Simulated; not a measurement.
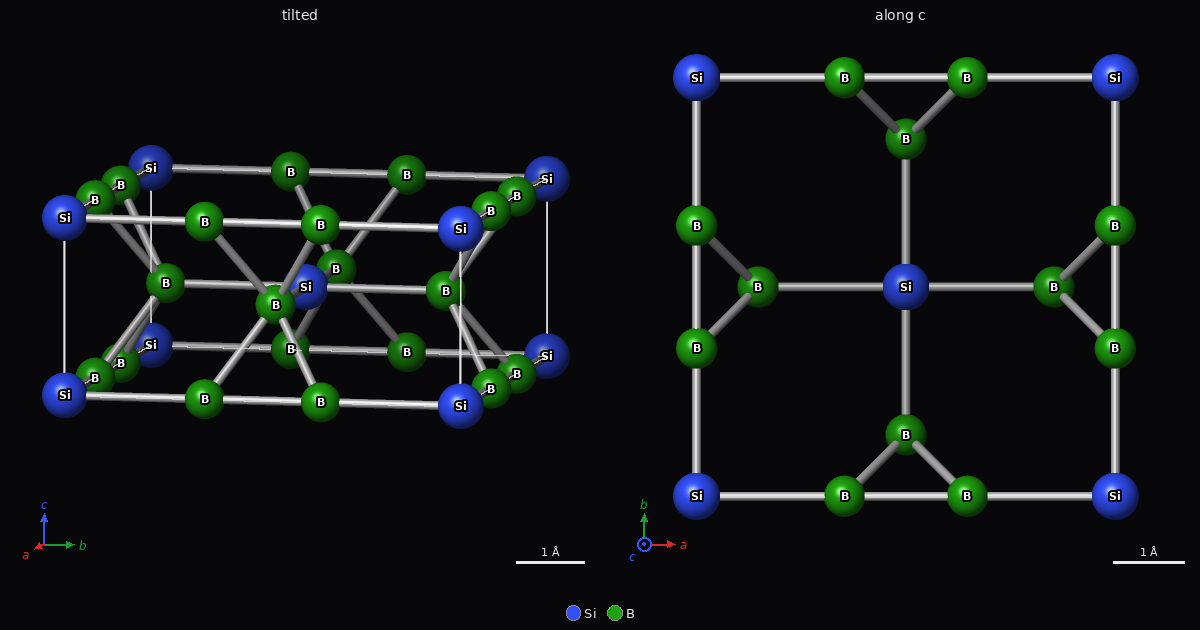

This ball-and-stick model is shown slightly off an axis and along the c axis. The frame is the conventional unit cell; atoms at its boundary are shown with their periodic copies. Cell: a = 5.97 Å, b = 5.97 Å, c = 2.63 Å, α = 90.00°, β = 90.00°, γ = 90.00°.

Its origin is a structure type filled with these elements by a generator (whether the compound takes this form wasn't checked). Earlier steps of the study, as a rule a relaxation of our own, may have changed the cell and positions, so they can lie some per cent off the listed ones. It was the input of a calculation with the program.

What can be read from this drawing?

Answer. Its composition is SiB4. Space group I4/mmm (No. 139), lattice body-centred tetragonal. Cell content 2 Si, 8 B; Z = 2. Si is coordinated by four B in a square planar arrangement at about 2.1 Å. The coordination shell of B holds five B and one Si (about 1.8 Å to B, 2.1 Å to Si). The bonds build a three-dimensional framework.

Results below were computed with an electronic-structure code, DFT PBE, scalar-relativistic, plane waves, PAW; the settings were E_cut = 420 eV, k-points about 0.16 Å⁻¹ apart, Gaussian smearing of 0.1 eV, no spin polarisation.

What is the electronic character?

Answer. A metal: bands cross the Fermi level.

List the Bader charges.

Answer. Si +1.03 e; B -0.26 e.

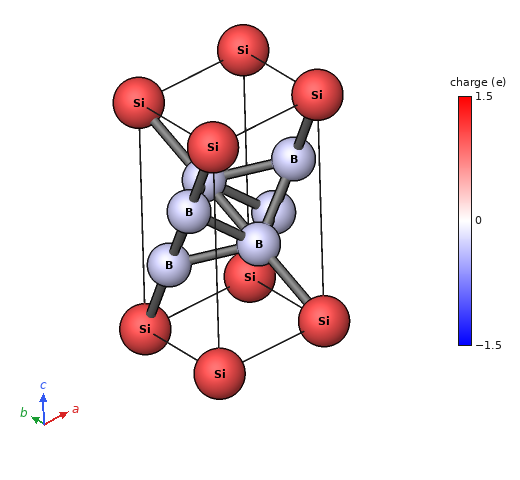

The atoms coloured by those charges. The run's cell of 5 atoms is drawn in a reduced setting, so axes and origin can differ from the first picture.

Are forces and stress small enough to call this relaxed?

Answer. Yes. All forces vanish to within 0.01 eV/Å. The pressure is 0.0 GPa, close to zero.

Run time: the PBE single point behind this (5 atoms in its input) took 76 s (wall time) on one thread of Intel Xeon at 2.7 GHz, with a peak memory of 0.65 GiB. Launch command: `dft run input.yaml --threads 1 --pin off --max-ram 2560MiB --backend cpu --events-out ev --progress --plain --runs-dir out`. The host was shared, so the time is rough. The program was a development build.
